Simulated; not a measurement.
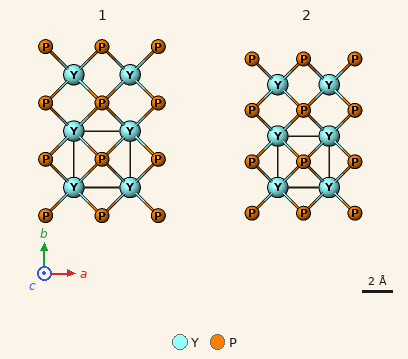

Two geometries of crystalline YP (built on the CsCl type), drawn at one scale. One is the start of a relaxation, the other its converged end. Style: ball-and-stick. Shown: the cell of the calculation, repeated 1 × 2 × 1 with one cell outlined, along the c axis.

These are results of DFT, PBEsol, plane waves, PAW, not measurements. Set-up: plane-wave cutoff 420 eV; k-point mesh 6 × 6 × 6; occupations fermi dirac; smearing width 0.03 eV; no spin polarisation; cell and atoms relaxed; force threshold 0.01 eV/Å; at most 120 steps.

**Which geometry has the lower energy?**

Structure 2 is the relaxed one. The atoms keep their places relative to the cell (all moves are under 0.005 Å). The drawn cell changes as follows: a = b = c 3.761 → 3.432 Å (−8.8 %); the volume changes by −24.1 %. Some distances before and after: Y–Y 3.761 → 3.432 Å, P–Y 3.257 → 2.972 Å. The space group stays Pm-3m (No. 221). Over 4 accepted moves (5 points after the start) the energy falls by 376 meV per atom. All forces vanish by symmetry, so only the cell relaxes. The pressure goes from −14.85 to −0.02 GPa. The SCF was repeated once at an unchanged geometry on a basis and grid sized afresh for the cell, which shifted the energy by 0.3 meV per atom at most.

Timing: the PBEsol relaxation behind this (2 atoms in its input) took 2.6 s on 2 threads of Arm Neoverse V2, with a peak memory of 0.29 GiB. Command: `dft run input.yaml --threads 2 --pin off --max-ram 2211MiB --backend cpu --events-out ev --progress --plain --runs-dir out`. The host was shared, and the program was a development build.
